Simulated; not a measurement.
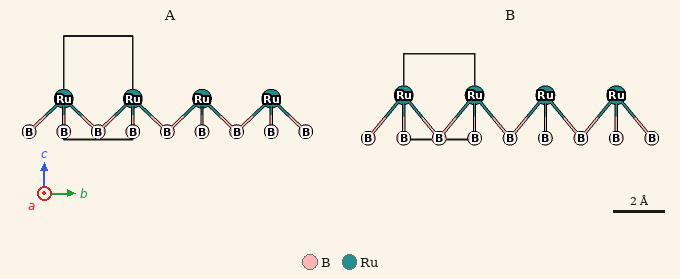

Two geometries of a crystal of B2Ru (a generated structure, set up in P4mm) (coarse preliminary run), drawn at one scale. One is the start of a relaxation, the other its converged end. Style: ball-and-stick. Shown: the cell of the calculation, repeated 1 × 3 × 1 with one cell outlined, along the a axis.

All numbers below come from an electronic-structure code, DFT PBE, scalar-relativistic, plane waves, PAW. Set-up: plane-wave cutoff 420 eV; k-point mesh 6 × 6 × 4; occupations gaussian; smearing width 0.1 eV; no spin polarisation; cell and atoms relaxed; force threshold 0.04 eV/Å; at most 70 steps.

**Which one is relaxed?**

Structure B is the relaxed one. After 5 accepted moves (6 points after the start) the energy has fallen by 759 meV per atom. Largest force component: 7.5 eV/Å at the start, 0.011 eV/Å at the end. The pressure goes from 29.27 to −0.20 GPa. At 1 point the geometry stayed and the basis and grid were re-selected for the new cell (energy shift of 0.7 meV per atom at most each time). The largest move relative to the cell is that of the Ru atom, 0.42 Å along +c. Largest moves by element: Ru 0.42 Å, B 0.21 Å. The drawn cell changes as follows: a = b 2.763 → 2.831 Å (+2.5 %), c 4.135 → 3.429 Å (−17.1 %); the volume changes by −12.9 %. Some distances before and after: B–Ru 3.140 → 2.223 Å, B–Ru 1.908 → 2.224 Å, Ru–Ru 2.763 → 2.831 Å. New near contacts form, among them: B–Ru (3.14 → 2.22 Å). Among the angles between lasting bonds that change: Ru–B–Ru 92.8° → 79.1°, B–Ru–B 92.8° → 79.1°. The space group (tolerance 0.01 Å) goes from P4mm (No. 99) to P4/mmm (No. 123).

Limits of the set-up: the k-point mesh may be coarse for a cell with partly filled bands.

The PBE cell relaxation behind this (3 atoms in its input) took 23 s on one thread of Intel Xeon at 2.5 GHz (Skylake/Cascade Lake), with a peak memory of 0.34 GiB. The command was `dft run input.yaml --threads 1 --pin off --max-ram 2560MiB --backend cpu --events-out ev --progress --plain --runs-dir out`. The host was shared with other jobs. The program was a development build.
